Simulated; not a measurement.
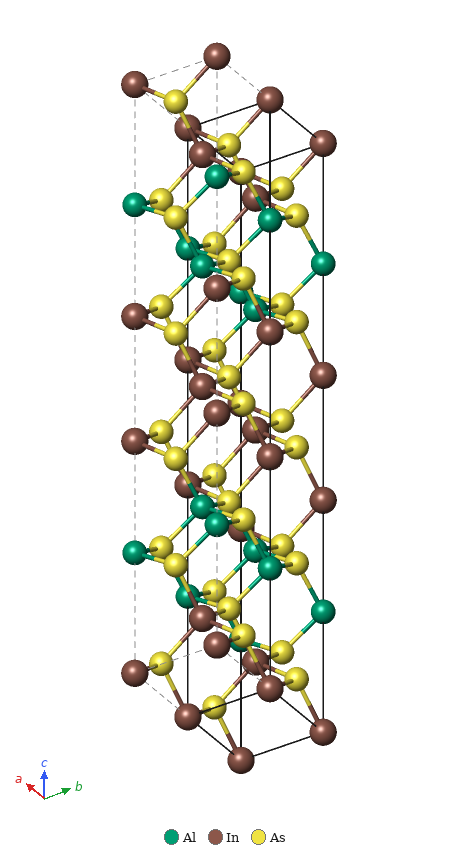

Crystal structure, ball-and-stick style, seen from a general direction. Solid lines give the conventional unit cell, repeated here 2×1×1 times.

Al2In3As5, space group I-4m2 (No. 119), a = 4.24 Å, b = 4.24 Å, c = 30.07 Å, α = 90.00°, β = 90.00°, γ = 90.00°.

Results below were computed with DFT PBE, scalar-relativistic, plane waves, PAW; the settings were an energy cutoff of 420 eV, k-points about 0.17 Å⁻¹ apart, Gaussian smearing of 0.01 eV, no spin polarisation.

Predict the gap.

Answer. A semiconductor at this level, with a gap of 0.19 eV, direct.

What is the computed pressure?

Answer. The computed pressure is 0.0 GPa, close to zero.

Starting structure: a structure type filled with these elements by a generator (whether the compound takes this form wasn't checked). Earlier steps of the study, as a rule a relaxation of our own, may have changed the cell and positions, so they can lie some per cent off the listed ones. A calculation with the program used it as input.

Cost: the PBE single point behind this (10 atoms in its input) took 10 min on 4 threads of Intel Xeon at 2.5 GHz (Skylake/Cascade Lake), with a peak memory of 4.3 GiB. The host was shared, and the program was a development build.
